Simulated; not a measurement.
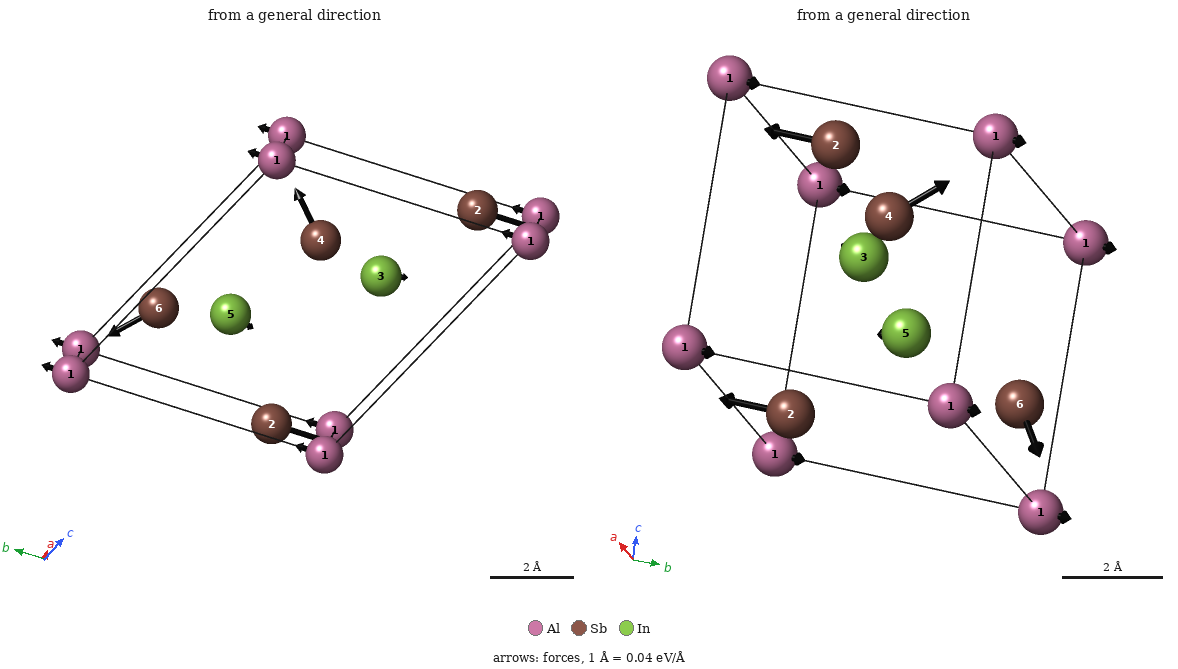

An orthographic spheres-only view of the structure, from two general directions. Thin lines show the cell (the run's own, in a reduced setting), with boundary atoms drawn in all their periodic places. The arrows are the computed forces on the atoms.

System: AlIn2Sb3. The numbers come from DFT, PBE with spin-orbit coupling, plane waves, PAW, using plane waves up to 420 eV, k-points about 0.21 Å⁻¹ apart, Fermi-Dirac smearing of 0.02 eV, no moments seeded, so the run stays non-magnetic, spinor wavefunctions.

Q: Would an optimiser stop at this geometry?

A: No. The atoms still feel forces of up to about 0.051 eV/Å, above a usual threshold of 0.01 to 0.03 eV/Å.

Q: Which atom has the biggest force on it?

A: Sb2, about 0.051 eV/Å.

Provenance: a structure type filled with these elements by a generator (whether the compound takes this form wasn't checked). Earlier steps of the study, as a rule a relaxation of our own, may have changed the cell and positions, so they can lie some per cent off the listed ones. It was run through an electronic-structure code as a DFT input.

Timing: the run behind this (6 atoms in its input) took 3.5 min of wall time on 4 threads of Arm Neoverse V1, with a peak memory of 3.2 GiB. Launch command: `dft run input.yaml --threads 4 --pin off --max-ram 6451MiB --backend cpu --events-out ev --progress --plain --runs-dir out`. The host was shared, so the time is rough. The program was a development build.
